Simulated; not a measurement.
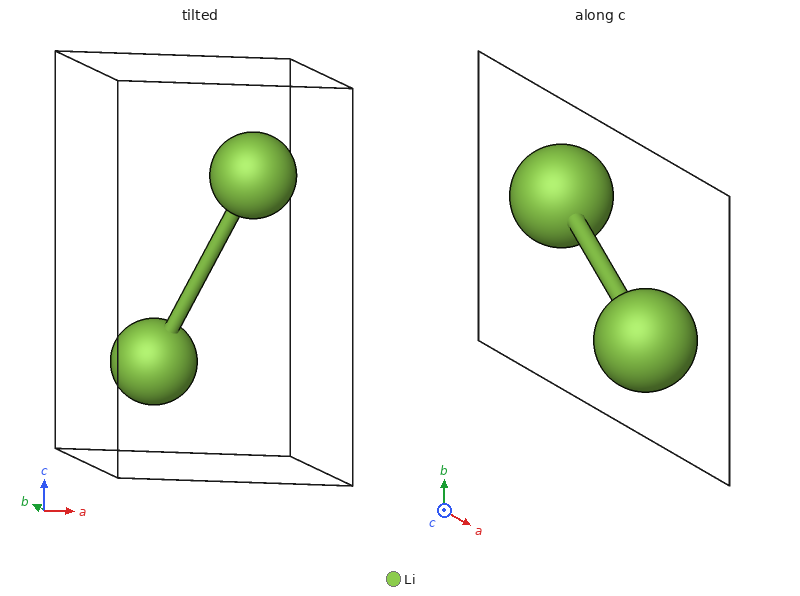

A ball-and-stick rendering, viewed slightly off an axis and along the c axis. Atoms at the boundary of the unit cell (the box) are drawn once for each face, edge or corner they touch.

Li, a = 3.054 Å, b = 3.047 Å, c = 5.022 Å, α = 90.00°, β = 90.00°, γ = 120.08°. Strictly the space group is Cmcm (No. 63, within 0.01 Å). It is a distorted form of a primitive hexagonal structure, space group P6_3/mmc (No. 194) within 0.25 Å: hexagonal close-packed (Mg type). The model was built from a random cell made by a generator, so it need not be a real form of the element. Earlier steps of the study, as a rule a relaxation of our own, may have changed the cell and positions, so they can lie some per cent off the listed ones. A calculation with the program used it as input.

This one geometry was computed with an electronic-structure code (DFT, plane waves, PAW) at three levels of theory: LDA, PBE and r2SCAN.

### How does the band gap change with the level of theory?

All levels give a metal.

### Collect the results in a table.

| level | cutoff (eV) | k-mesh of the run's cell | gap (eV) | pressure (GPa) |
| --- | --- | --- | --- | --- |
| LDA | 420 | 20×20×12 | metal | -0.9 |
| PBE | 420 | 20×20×12 | metal | 0.0 |
| r2SCAN | 500 | 20×20×12 | metal | 0.5 |

Gaps are taken on the k-mesh, the band path or extra points of each run.

Wall-clock times with 2 atoms in the input: LDA single point, 2 min; PBE single point, 2.4 min; r2SCAN single point, 6.5 min. They ran on one thread of Intel Xeon at 2.7 GHz. The times give a sense of scale, and aren't a controlled comparison. The hosts were shared, so the times are rough. The program was a development build.
